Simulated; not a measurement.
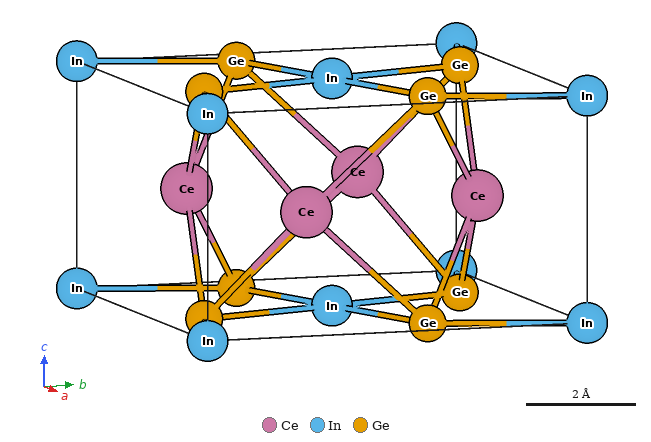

The figure gives a ball-and-stick picture of the atoms, viewed slightly off an axis. One simulation cell is framed, with atoms on its boundary repeated.

```xyz
10
Lattice="7.3983 0.0000 0.0000 0.0000 7.3983 0.0000 0.0000 0.0000 4.2278" Properties=species:S:1:pos:R:3 pbc="T T T"
Ce    1.3179    5.0170    2.1139
Ce    2.3813    1.3179    2.1139
Ce    6.0804    2.3813    2.1139
Ce    5.0170    6.0804    2.1139
In    0.0000    0.0000    0.0000
In    3.6991    3.6991    0.0000
Ge    2.8000    6.4992    0.0000
Ge    0.8991    2.8000    0.0000
Ge    4.5983    0.8991    0.0000
Ge    6.4992    4.5983    0.0000
```

Results below were computed with DFT, PAW plane waves, r2SCAN; the settings were an energy cutoff of 500 eV, a 3×3×6 grid in reciprocal space, Fermi-Dirac smearing of 0.084 eV, no spin polarisation (a spin-restricted run, not always the ground state).

Give the Bader charge of each element.

Answer. Ce +1.29 e; In -0.32 e; Ge -1.13 e.

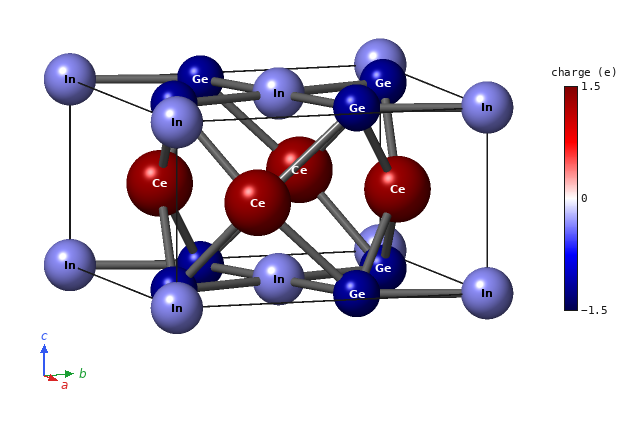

The atoms coloured by those charges.

Where the cell comes from: a generated cell, made by putting these elements into a known structure type (the compound may or may not exist in this form). No relaxation was applied. An electronic-structure calculation with the program was run on it.

Time and hardware: the run behind this (10 atoms in its input) took 2.7 min (wall time) on one thread (processor not recorded). The program was a development build.
